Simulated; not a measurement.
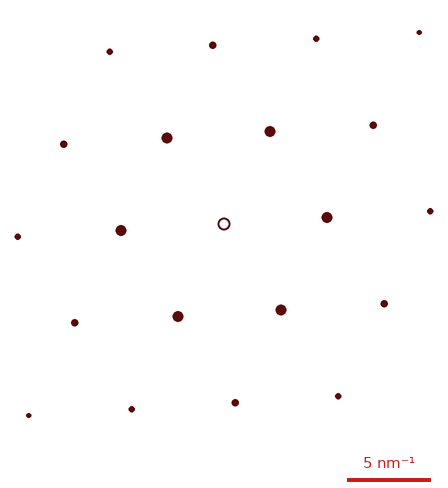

The pattern is a kinematic simulation for 300 kV electrons (no multiple scattering; isotropic B = 0.5 Å²).

It belongs to MoN, space group R-3m (No. 166), a = 3.21 Å, c = 6.83 Å (hexagonal axes). Structure: the geometry relaxed with DFT PBE, scalar-relativistic, plane waves, PAW; the starting structure was generated, so it need not be a known form of this composition.

```cif
data_structure
_symmetry_space_group_name_H-M 'R-3m:H'
_symmetry_Int_Tables_number 166
_cell_length_a 3.2101
_cell_length_b 3.2101
_cell_length_c 6.8285
_cell_angle_alpha 90.000
_cell_angle_beta 90.000
_cell_angle_gamma 120.000
_cell_volume 60.94
loop_
_atom_site_label
_atom_site_type_symbol
_atom_site_symmetry_multiplicity
_atom_site_Wyckoff_symbol
_atom_site_fract_x
_atom_site_fract_y
_atom_site_fract_z
_atom_site_occupancy
Mo1 Mo 3 a 0.00000 0.00000 0.00000 1
N1 N 3 b 0.33333 0.66667 0.16667 1
```

Which low-index zone axis gives this pattern?

The spots form a hexagonal net with both shortest vectors at d = 1.61 Å, 60.0° apart. They index as 2 -1 0 and 1 1 0, so the zone axis is [001].

Which reflections of this zone are missing, and why?

The lattice centring (R) removes all reflections that break −h + k + l = 3n.

List the strongest reflections.

Strongest reflections with d > 0.80 Å, one of each family (|F|² from tabulated Gaussian fits of the electron scattering factors, times a small damping for the curvature of the Ewald sphere):

| hkl | d (Å) | I (strongest = 100) |
| --- | --- | --- |
| 2 -1 0 | 1.605 | 100 |
| 3 0 0 | 0.927 | 19 |
| 4 -2 0 | 0.803 | 11 |

Timing: the PBE cell relaxation behind this (6 atoms in its input) took 64 s of wall time on 2 threads of Intel Xeon 6975P-C (Granite Rapids), with a peak memory of 0.62 GiB. Launch command: `dft run input.yaml --threads 2 --pin off --max-ram 4096MiB --backend cpu --events-out ev --progress --plain --runs-dir out`. The host was shared, so the time is rough. The program was a development build.
